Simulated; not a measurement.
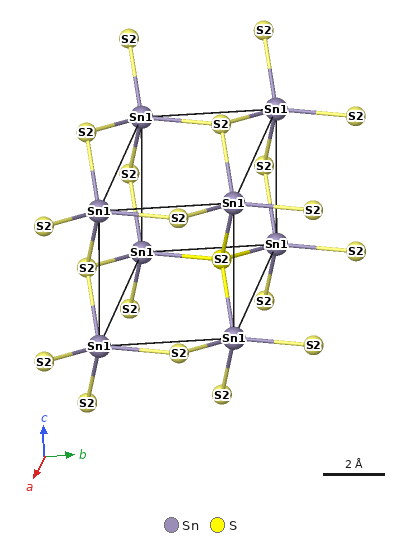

**Figure 1.** The structure as given in the input (ball-and-stick view of the reduced cell, seen at an oblique angle; neighbours outside the cell are drawn fainter; atoms are numbered from 1 in the order of the input).

**Two runs on SnS**

System: SnS (I-4m2, 2 atoms in the cell).
Method of run 1: DFT, r2SCAN, plane waves, PAW, no spin polarisation.

The structure was built on a prototype by a generator. The geometry comes from this level: r2SCAN (a point of a series of strains). Text and figures count atoms from 1; the logs count them from 0 in places.

The input, run 1:
```yaml
crystal:
  lattice:
    - [0.0, 3.2504939642, 3.2401255624]
    - [3.2504939642, 0.0, 3.2401255624]
    - [3.2504939642, 3.2504939642, 0.0]
  atoms:
    - { symbol: Sn, position: [0.0, 0.0, 0.0] }
    - { symbol: S, position: [0.25, 0.25, 0.25] }
kpoints:
  mp_grid: { grid: [8, 8, 8] }
  band_path:
    path:
      - [0.0, 0.0, 0.0]
      - [-0.5, -0.5, 0.0]
      - [-0.375, -0.375, 0.25]
      - [-0.375, 0.0, 0.375]
      - [0.0, 0.0, 0.5]
      - [-0.5, -0.25, 0.25]
    npoints: 1
hamiltonian:
  xc: r2scan
scf:
  occupations: { method: fermi_dirac, width: 0.02 }
  n_extra_bands: 4
output:
  forces: true
  stress: true
  eigenvalues: true
```

Hardware: 4 threads of an Arm (aarch64) CPU, shared host.

Output, shortened to warnings, some set-up lines, iterations and results (run 1):
```
Basis set: ecut = 500 eV, 1791 PW (Γ), exchange–correlation on 144×144×144 points (64 copies of the dense FFT grid, shifted against one another)
Symmetry: 8 space group operations
k-points: 59 of 512 (time reversal used)
Initial density: superposition of atomic densities (neutral atoms: chi_scale 0, normalization atom), corrected by the library's trained network
[...]
SCF iter   1: F=—  HF=-6944.636887 eV  |F-HF|=—  |Δ(HF+E_count)|=         —  Δρ=4.50e-3  dr2=1.51e-2  dr2_τ=2.16e-3  ethr=1.77e-3  ⟨swp⟩=6.4  Hψ=5321  notcnv=0
SCF iter   2: F=—  HF=-6944.640753 eV  |F-HF|=—  |Δ(HF+E_count)|=   3.87e-3  Δρ=1.89e-3  dr2=1.83e-3  dr2_τ=1.56e-4  ethr=7.54e-5  ⟨swp⟩=2.1  Hψ=2127  notcnv=0
SCF iter   3: F=—  HF=-6944.640778 eV  |F-HF|=—  |Δ(HF+E_count)|=   2.50e-5  Δρ=7.76e-4  dr2=4.85e-4  dr2_τ=2.13e-5  ethr=9.15e-6  ⟨swp⟩=2.2  Hψ=1249  notcnv=0
SCF iter   4: F=—  HF=-6944.640797 eV  |F-HF|=—  |Δ(HF+E_count)|=   1.92e-5  Δρ=2.01e-4  dr2=4.90e-5  dr2_τ=1.67e-6  ethr=2.43e-6  ⟨swp⟩=2.0  Hψ=1225  notcnv=0
SCF iter   5: F=—  HF=-6944.640781 eV  |F-HF|=—  |Δ(HF+E_count)|=   1.60e-5  Δρ=3.51e-5  dr2=1.02e-6  dr2_τ=1.62e-8  ethr=2.45e-7  ⟨swp⟩=3.0  Hψ=1412  notcnv=0
SCF iter   6: F=—  HF=-6944.640782 eV  |F-HF|=—  |Δ(HF+E_count)|=   6.29e-7  Δρ=1.63e-5  dr2=3.21e-7  dr2_τ=5.80e-9  ethr=5.00e-10  ⟨swp⟩=7.6  Hψ=4561  notcnv=0
SCF iter   7: F=-6944.640782 eV  HF=-6944.640782 eV  |F-HF|=1.18e-8  |Δ(HF+E_count)|=   7.98e-8  Δρ=3.87e-6  dr2=1.47e-8  dr2_τ=7.30e-11  ethr=5.00e-10  ⟨swp⟩=3.7  Hψ=3403  …
SCF 1 converged in 7 iterations: F = -6944.640782 eV  dr2 = 1.47e-8
NSCF: frozen V_eff on 6 k-points
SCF converged after 7 iterations
Free energy (F): -6944.640782 eV
Harris-Foulkes:  -6944.640782 eV  (|F-HF|=1.18e-8)
Internal energy: -6944.640727 eV  (E = F + TS)
E sigma→0 (E₀):  -6944.640754 eV
Entropy (-TS):   -0.000055 eV (-0.027 meV/atom)
Fermi energy:    5.049986 eV
--- Per-component energies (eV) ---
  E_band       = -183.077275
  E_kinetic    = 289.157263
  E_local      = -1422.339476  (includes V_loc(G=0)·N_el)
  E_nonlocal   = -5.115394
  E_hartree    = 751.480315
  E_xc         = -466.494461
  E_vxc        = -198.823109  (∫ρ·V_xc dr)
  E_paw        = -4763.300075  (= ΣΔE_a)
  E_vpaw       = -360.274667  (= ΣTr[D̂ρ^β])
  E_aug_tail   = 0.000001  (compensation charges beyond the density's cutoff)
  E_vtau       = 11.354752  (kinetic-family band-sum trace: ∫τ·v_τ [+ j·A + Jᵃ·Aᵃ] dr)
  E_ewald      = -1328.654454
  E_core_change = 0.625553  (= ΣΔE_core)
  E_smearing   = -0.000055  (= −TS)
  E_closure    = -0.000000  (closes the sum)
  Σ components = -6944.640782   (vs F -6944.640782, Δ=0.00e0)
--- Forces (eV/Å), atoms counted from 1 ---
  atom   1  Sn     0.00000000     0.00000000     0.00000000
  atom   2  S     -0.00000000    -0.00000000     0.00000000
  max |Σ_I F_I| component: 1.94e-16 eV/Å
--- Stress (GPa, compression-positive) ---
       -0.251553      -0.000000      -0.000000
        0.000000      -0.251553      -0.000000
       -0.000000      -0.000000      -0.257849
  P = ⅓ Tr σ = -0.2537 GPa (-2.537 kbar)
```

Run 2 used a changed input.

The two runs side by side:

```tsv
quantity	run 1	run 2
outcome	converged	converged
free energy per atom (eV)	−3472.3204	−3463.3133
gap on the mesh (eV)	0.15	0.11
pressure (GPa)	−0.25	0.54
largest force (eV/Å)	0.000	0.000
SCF iterations	7	8
irreducible k-points	59	59
plane waves at Γ	1791	1363
wall time (shared host)	4.9 s	2 s
```

What was changed in the input?

The change (lines with − go, lines with + come):
```diff
-  xc: r2scan
+  xc: pbe
```

The total energies belong to different methods, so their difference says nothing on which is more stable or more accurate. The gap on the mesh goes from 0.15 to 0.11 eV. The pressure goes from −0.25 to 0.54 GPa. The functional changes from r2SCAN to PBE. The SCF takes 8 iterations against 7. The default cutoff goes from 500 to 420 eV with the change. The plane waves at Γ go from 1791 to 1363.

Output, shortened to warnings, some set-up lines, iterations and results (run 2):
```
Basis set: ecut = 420 eV, 1363 PW (Γ), exchange–correlation on 64×64×64 points (8 copies of the dense FFT grid, shifted against one another)
Symmetry: 8 space group operations
k-points: 59 of 512 (time reversal used)
Initial density: superposition of atomic densities (neutral atoms: chi_scale 0, normalization atom), corrected by the library's trained network
[...]
SCF iter   1: F=—  HF=-6926.628070 eV  |F-HF|=—  |Δ(HF+E_count)|=         —  Δρ=2.70e-3  dr2=1.24e-2  ethr=1.77e-3  ⟨swp⟩=6.5  Hψ=5173  notcnv=0
SCF iter   2: F=—  HF=-6926.626550 eV  |F-HF|=—  |Δ(HF+E_count)|=   1.52e-3  Δρ=1.71e-3  dr2=3.25e-3  ethr=6.22e-5  ⟨swp⟩=2.4  Hψ=1847  notcnv=0
SCF iter   3: F=—  HF=-6926.626135 eV  |F-HF|=—  |Δ(HF+E_count)|=   4.15e-4  Δρ=5.70e-4  dr2=3.50e-4  ethr=1.63e-5  ⟨swp⟩=2.1  Hψ=1253  notcnv=0
SCF iter   4: F=—  HF=-6926.626675 eV  |F-HF|=—  |Δ(HF+E_count)|=   5.39e-4  Δρ=2.46e-4  dr2=3.58e-5  ethr=1.75e-6  ⟨swp⟩=3.0  Hψ=1653  notcnv=0
SCF iter   5: F=—  HF=-6926.626661 eV  |F-HF|=—  |Δ(HF+E_count)|=   1.38e-5  Δρ=8.87e-5  dr2=3.04e-6  ethr=1.79e-7  ⟨swp⟩=2.0  Hψ=1416  notcnv=0
SCF iter   6: F=—  HF=-6926.626662 eV  |F-HF|=—  |Δ(HF+E_count)|=   1.37e-6  Δρ=7.60e-5  dr2=2.44e-6  ethr=1.52e-8  ⟨swp⟩=2.0  Hψ=1420  notcnv=0
SCF iter   7: F=—  HF=-6926.626661 eV  |F-HF|=—  |Δ(HF+E_count)|=   9.39e-7  Δρ=3.52e-5  dr2=5.29e-7  ethr=1.22e-8  ⟨swp⟩=2.3  Hψ=1169  notcnv=0
SCF iter   8: F=-6926.626661 eV  HF=-6926.626661 eV  |F-HF|=2.10e-8  |Δ(HF+E_count)|=   2.44e-7  Δρ=7.88e-6  dr2=2.45e-8  ethr=5.00e-10  ⟨swp⟩=3.9  Hψ=3259  notcnv=0
SCF 1 converged in 8 iterations: F = -6926.626661 eV  dr2 = 2.45e-8
NSCF: frozen V_eff on 6 k-points
SCF converged after 8 iterations
Free energy (F): -6926.626661 eV
Harris-Foulkes:  -6926.626661 eV  (|F-HF|=2.10e-8)
Internal energy: -6926.626534 eV  (E = F + TS)
E sigma→0 (E₀):  -6926.626598 eV
Entropy (-TS):   -0.000127 eV (-0.063 meV/atom)
Fermi energy:    5.111964 eV
--- Per-component energies (eV) ---
  E_band       = -170.457264
  E_kinetic    = 289.931740
  E_local      = -1423.261128  (includes V_loc(G=0)·N_el)
  E_nonlocal   = -4.350940
  E_hartree    = 751.289226
  E_xc         = -479.756741
  E_vxc        = -182.843541  (∫ρ·V_xc dr)
  E_paw        = -4731.824238  (= ΣΔE_a)
  E_vpaw       = -352.515740  (= ΣTr[D̂ρ^β])
  E_aug_tail   = 0.000001  (compensation charges beyond the density's cutoff)
  E_ewald      = -1328.654454
  E_smearing   = -0.000127  (= −TS)
  E_closure    = 0.000000  (closes the sum)
  Σ components = -6926.626661   (vs F -6926.626661, Δ=0.00e0)
--- Forces (eV/Å), atoms counted from 1 ---
  atom   1  Sn     0.00000000    -0.00000000     0.00000000
  atom   2  S     -0.00000000     0.00000000    -0.00000000
  max |Σ_I F_I| component: 2.78e-16 eV/Å
--- Stress (GPa, compression-positive) ---
        0.544824       0.000000      -0.000000
        0.000000       0.544824      -0.000000
       -0.000000      -0.000000       0.542209
  P = ⅓ Tr σ = 0.5440 GPa (5.440 kbar)
```
